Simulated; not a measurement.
**ZrS2: a changed input and its effect**

System: ZrS2 (P-3m1, 3 atoms in the cell).
Method of run A: DFT, PBE, plane waves, PAW, no spin polarisation.

The structure was built on a prototype by a generator. The geometry comes from this level: r2scan-rvv10 (a point of a series of strains). Text and figures count atoms from 1; the logs count them from 0 in places.

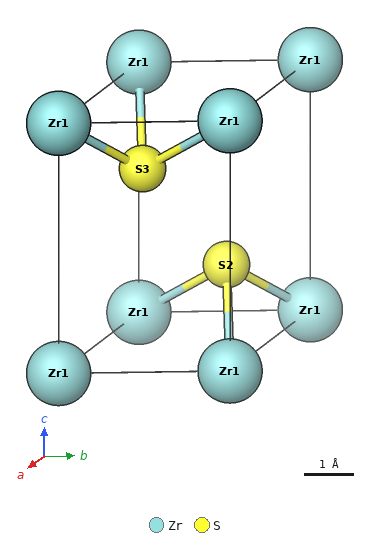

Fig. 1: The input geometry (ball-and-stick view of the cell of the calculation, seen at an oblique angle; atoms are numbered from 1 in the order of the input). An atom can appear more than once, as a periodic image.

The input, run A:
```yaml
crystal:
  lattice:
    - [3.5274231216, 0.0, 0.0]
    - [-1.7637115608, 3.0548380332, 0.0]
    - [0.0, 0.0, 5.6225820232]
  atoms:
    - { symbol: Zr, position: [0.0, 0.0, 0.0] }
    - { symbol: S, position: [0.3333333333, 0.6666666667, 0.265745916] }
    - { symbol: S, position: [0.6666666667, 0.3333333333, 0.734254084] }
kpoints:
  mp_grid: { grid: [12, 12, 4] }
  band_path:
    path:
      - [0.0, 0.0, 0.0]
      - [0.5, 0.0, 0.0]
      - [0.3333333333, 0.3333333333, 0.0]
      - [0.0, 0.0, 0.5]
      - [0.5, 0.0, 0.5]
      - [0.3333333333, 0.3333333333, 0.5]
      - [0.0, 0.5, 0.5]
    npoints: 1
hamiltonian:
  xc: pbe
scf:
  occupations: { method: fermi_dirac, width: 0.02 }
  n_extra_bands: 4
output:
  forces: true
  stress: true
  eigenvalues: true
```

Command:
```bash
dft run input.yaml --threads 2 --pin off --max-ram 20275MiB --backend cpu --events-out ev --progress --plain --runs-dir out
```

Hardware: 2 threads of AMD EPYC (Zen 3), 144 GiB of memory available, shared host.

Output, shortened to warnings, some set-up lines, iterations and results (run A):
```
Basis set: ecut = 420 eV, 1165 PW (Γ), exchange–correlation on 48×48×80 points (8 copies of the dense FFT grid, shifted against one another)
Symmetry: 12 space group operations
k-points: 69 of 576
Initial density: superposition of atomic densities (neutral atoms: chi_scale 0, normalization atom), corrected by the library's trained network
[...]
SCF iter   1: F=—  HF=-5992.414804 eV  |F-HF|=—  |Δ(HF+E_count)|=         —  Δρ=1.42e-3  dr2=1.18e-3  ethr=1.77e-3  ⟨swp⟩=6.0  Hψ=6252  notcnv=0
SCF iter   2: F=—  HF=-5992.413759 eV  |F-HF|=—  |Δ(HF+E_count)|=   1.05e-3  Δρ=5.70e-4  dr2=1.87e-4  ethr=4.92e-6  ⟨swp⟩=2.0  Hψ=2680  notcnv=0
SCF iter   3: F=—  HF=-5992.413901 eV  |F-HF|=—  |Δ(HF+E_count)|=   1.42e-4  Δρ=3.04e-4  dr2=2.84e-5  ethr=7.79e-7  ⟨swp⟩=2.0  Hψ=1518  notcnv=0
SCF iter   4: F=—  HF=-5992.413904 eV  |F-HF|=—  |Δ(HF+E_count)|=   3.33e-6  Δρ=6.28e-5  dr2=9.84e-7  ethr=1.18e-7  ⟨swp⟩=2.0  Hψ=1647  notcnv=0
SCF iter   5: F=-5992.413909 eV  HF=-5992.413909 eV  |F-HF|=1.78e-8  |Δ(HF+E_count)|=   4.48e-6  Δρ=7.48e-6  dr2=3.93e-8  ethr=4.10e-9  ⟨swp⟩=2.0  Hψ=1806  notcnv=0
SCF iter   6: F=-5992.413909 eV  HF=-5992.413909 eV  |F-HF|=5.99e-10  |Δ(HF+E_count)|=   4.19e-8  Δρ=1.08e-6  dr2=8.08e-10  ethr=1.64e-10  ⟨swp⟩=2.5  Hψ=3814  notcnv=0
SCF 1 converged in 6 iterations: F = -5992.413909 eV  dr2 = 8.08e-10
NSCF: frozen V_eff on 7 k-points
SCF converged after 6 iterations
Free energy (F): -5992.413909 eV
Harris-Foulkes:  -5992.413909 eV  (|F-HF|=5.99e-10)
Internal energy: -5992.413908 eV  (E = F + TS)
E sigma→0 (E₀):  -5992.413908 eV
Entropy (-TS):   -0.000001 eV (-0.000 meV/atom)
Fermi energy:    9.097580 eV
--- Per-component energies (eV) ---
  E_band       = -127.258437
  E_kinetic    = 551.131569
  E_local      = -1140.770213  (includes V_loc(G=0)·N_el)
  E_nonlocal   = 135.006236
  E_hartree    = 393.015301
  E_xc         = -358.485700
  E_vxc        = -369.187802  (∫ρ·V_xc dr)
  E_paw        = -4154.076009  (= ΣΔE_a)
  E_vpaw       = -89.468165  (= ΣTr[D̂ρ^β])
  E_aug_tail   = 0.000026  (compensation charges beyond the density's cutoff)
  E_ewald      = -1418.235119
  E_smearing   = -0.000001  (= −TS)
  E_closure    = 0.000000  (closes the sum)
  Σ components = -5992.413909   (vs F -5992.413909, Δ=0.00e0)
--- Forces (eV/Å), atoms counted from 1 ---
  atom   1  Zr    -0.00000000     0.00000000     0.00000000
  atom   2  S     -0.00000000     0.00000000     0.10321358
  atom   3  S      0.00000000    -0.00000000    -0.10321358
  max |Σ_I F_I| component: 3.70e-17 eV/Å
--- Stress (GPa, compression-positive) ---
        9.458700       0.000000      -0.000000
        0.000000       9.458700      -0.000000
        0.000000      -0.000000       5.954887
  P = ⅓ Tr σ = 8.2908 GPa (82.908 kbar)
```

The input of run B differs as follows (lines with − go, lines with + come):
```diff
-    - [3.5274231216, 0.0, 0.0]
-    - [-1.7637115608, 3.0548380332, 0.0]
-    - [0.0, 0.0, 5.6225820232]
+    - [3.6376550941, 0.0, 0.0]
+    - [-1.818827547, 3.1503017217, 0.0]
+    - [0.0, 0.0, 5.7982877114]
-    - { symbol: S, position: [0.3333333333, 0.6666666667, 0.265745916] }
-    - { symbol: S, position: [0.6666666667, 0.3333333333, 0.734254084] }
+    - { symbol: S, position: [0.3333333333, 0.6666666667, 0.2512170081] }
+    - { symbol: S, position: [0.6666666667, 0.3333333333, 0.7487829919] }
+      - [-0.067708, 0.03125, 0.0]
```

Predict how the results change.

With the same functional and potentials, run B lies 60.5 meV per atom lower. The gap on the mesh goes from 0.32 to 0.76 eV. The pressure goes from 8.29 to 2.72 GPa. The largest force goes from 0.103 to 0.048 eV/Å. The volume per atom goes from 20.20 to 22.15 Å³. The number of SCF iterations is the same. The plane waves at Γ go from 1165 to 1291.

Output, shortened to warnings, some set-up lines, iterations and results (run B):
```
Basis set: ecut = 420 eV, 1291 PW (Γ), exchange–correlation on 50×50×80 points (8 copies of the dense FFT grid, shifted against one another)
Symmetry: 12 space group operations
k-points: 69 of 576
Initial density: superposition of atomic densities (neutral atoms: chi_scale 0, normalization atom), corrected by the library's trained network
[...]
SCF iter   1: F=—  HF=-5992.595998 eV  |F-HF|=—  |Δ(HF+E_count)|=         —  Δρ=1.38e-3  dr2=1.79e-3  ethr=1.77e-3  ⟨swp⟩=6.1  Hψ=6170  notcnv=0
SCF iter   2: F=—  HF=-5992.595111 eV  |F-HF|=—  |Δ(HF+E_count)|=   8.86e-4  Δρ=7.13e-4  dr2=3.59e-4  ethr=7.45e-6  ⟨swp⟩=2.2  Hψ=2338  notcnv=0
SCF iter   3: F=—  HF=-5992.595293 eV  |F-HF|=—  |Δ(HF+E_count)|=   1.82e-4  Δρ=1.57e-4  dr2=1.40e-5  ethr=1.50e-6  ⟨swp⟩=2.0  Hψ=1520  notcnv=0
SCF iter   4: F=—  HF=-5992.595398 eV  |F-HF|=—  |Δ(HF+E_count)|=   1.05e-4  Δρ=4.61e-5  dr2=1.97e-6  ethr=5.83e-8  ⟨swp⟩=2.1  Hψ=1606  notcnv=0
SCF iter   5: F=—  HF=-5992.595399 eV  |F-HF|=—  |Δ(HF+E_count)|=   1.39e-6  Δρ=1.11e-5  dr2=1.47e-7  ethr=8.23e-9  ⟨swp⟩=2.1  Hψ=1566  notcnv=0
SCF iter   6: F=-5992.595399 eV  HF=-5992.595400 eV  |F-HF|=9.62e-9  |Δ(HF+E_count)|=   1.31e-7  Δρ=4.39e-6  dr2=2.78e-8  ethr=4.17e-10  ⟨swp⟩=4.2  Hψ=3925  notcnv=0
SCF 1 converged in 6 iterations: F = -5992.595399 eV  dr2 = 2.78e-8
NSCF: frozen V_eff on 8 k-points
SCF converged after 6 iterations
Free energy (F): -5992.595399 eV
Harris-Foulkes:  -5992.595400 eV  (|F-HF|=9.62e-9)
Internal energy: -5992.595399 eV  (E = F + TS)
E sigma→0 (E₀):  -5992.595399 eV
Fermi energy:    7.884608 eV
--- Per-component energies (eV) ---
  E_band       = -157.342362
  E_kinetic    = 547.618745
  E_local      = -1259.669913  (includes V_loc(G=0)·N_el)
  E_nonlocal   = 134.686643
  E_hartree    = 438.369241
  E_xc         = -357.233495
  E_vxc        = -367.467281  (∫ρ·V_xc dr)
  E_paw        = -4153.879351  (= ΣΔE_a)
  E_vpaw       = -89.252850  (= ΣTr[D̂ρ^β])
  E_aug_tail   = 0.000026  (compensation charges beyond the density's cutoff)
  E_ewald      = -1342.487297
  E_smearing   = -0.000000  (= −TS)
  E_closure    = -0.000000  (closes the sum)
  Σ components = -5992.595399   (vs F -5992.595399, Δ=0.00e0)
--- Forces (eV/Å), atoms counted from 1 ---
  atom   1  Zr    -0.00000000     0.00000000     0.00000000
  atom   2  S      0.00000000    -0.00000000     0.04776069
  atom   3  S     -0.00000000     0.00000000    -0.04776069
  max |Σ_I F_I| component: 4.63e-17 eV/Å
--- Stress (GPa, compression-positive) ---
        2.744023       0.000000      -0.000000
        0.000000       2.744023      -0.000000
       -0.000000       0.000000       2.666994
  P = ⅓ Tr σ = 2.7183 GPa (27.183 kbar)
```

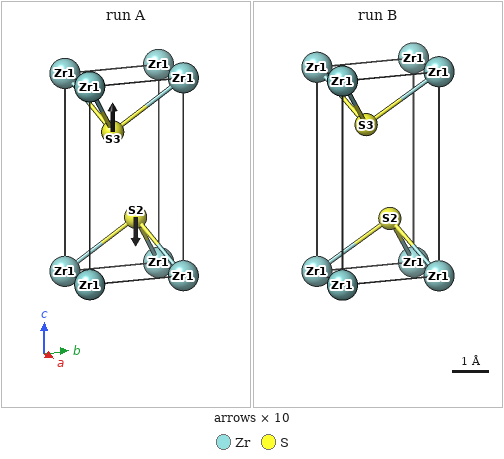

Fig. 2: The two input geometries at one scale (ball-and-stick view of the cell of the calculation, seen slightly off an axis). The black arrows on the first give the shifts of the atoms relative to the cell, magnified 10 times. The largest moves relative to the cell, 0.084 Å, are those of S2 and S3. Zr stays in place. The volume changes by +9.7 %, with a = b 3.527 → 3.638 Å (+3.1 %), c 5.623 → 5.798 Å (+3.1 %). Among the contacts that change: Zr1–S2 2.526 → 2.556 Å.

The two runs side by side:

| quantity | run A | run B |
| --- | --- | --- |
| outcome | converged | converged |
| free energy per atom (eV) | −1997.4713 | −1997.5318 |
| gap on the mesh (eV) | 0.32 | 0.76 |
| pressure (GPa) | 8.29 | 2.72 |
| volume per atom (Å³) | 20.20 | 22.15 |
| largest force (eV/Å) | 0.103 | 0.048 |
| SCF iterations | 6 | 6 |
| irreducible k-points | 69 | 69 |
| plane waves at Γ | 1165 | 1291 |
| wall time (shared host) | 1.4 s | 1.6 s |

For run A: The cell is under a pressure of 8.3 GPa at this level, so it is not at its volume of zero pressure.
